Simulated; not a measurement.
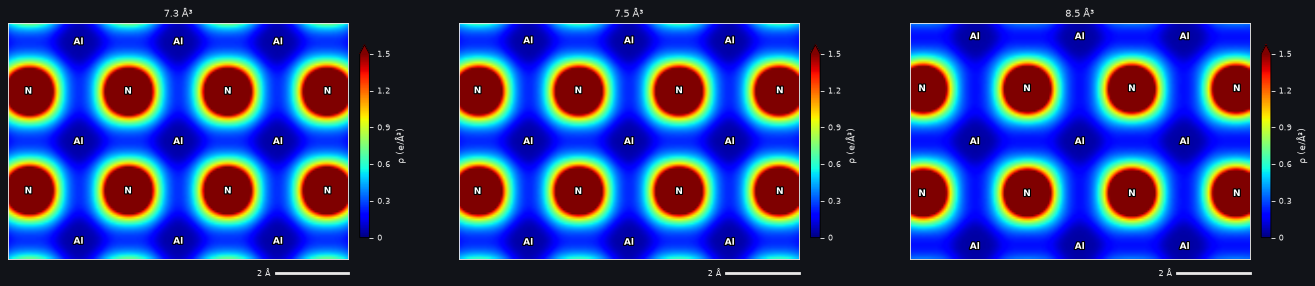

AlN. The valence pseudo-density of cells scaled evenly to different volumes (given per atom above each panel), on the (011) plane of each (indices in the axes of the cell below), at one length scale and on one colour scale.

Started from the rocksalt prototype, which need not be the ambient phase.

Level of theory: DFT, r2SCAN, plane waves, PAW.

In a PAW calculation such maps are meaningful between the atoms, not at the nuclei.

The largest cell:

```
CELL_PARAMETERS angstrom
0.00000 2.03906 2.03906
2.03906 0.00000 2.03906
2.03906 2.03906 0.00000
ATOMIC_POSITIONS crystal
Al 0.00000 0.00000 0.00000
N 0.50000 0.50000 0.50000
```

| volume (Å³/atom) | Al–N contact in the plane (Å) | ρ at its midpoint (e/Å³) | pressure (GPa) | gap on the mesh (eV) | 
| --- | --- | --- | --- | --- |
| 7.28 | 1.938 | 0.614 | 42.9 | 5.78 | 
| 7.51 | 1.958 | 0.593 | 30.1 | 5.84 | 
| 7.98 | 1.999 | ? | ? | ? | 
| 8.48 | 2.039 | 0.515 | −7.8 | 5.22 | 

**What values belong in the row with question marks?**

Over the known rows ln ρ falls by 1.74 per Å of Al–N distance (a least-squares line), which gives 0.552 e/Å³ at 1.999 Å; the calculation gives 0.552 e/Å³. For the pressure, a straight line in volume between the neighbouring rows gives 11.7 GPa; the calculation gives 8.8, lower because pressure rises ever faster on compression. For the gap on the mesh, a straight line in volume between the neighbouring rows gives 5.54 eV; the calculation gives 5.83.

Run times: 4 timed runs behind this (r2SCAN single point; inputs of 2 atoms) took 0.86 to 1.1 s of wall time each, on 2 threads of AMD EPYC 7R13 (Zen 3). Launch command: `dft run input.yaml --threads 2 --pin off --max-ram 29491MiB --backend cpu --events-out ev --progress --plain --runs-dir out`. The hosts were shared, and the program was a development build.
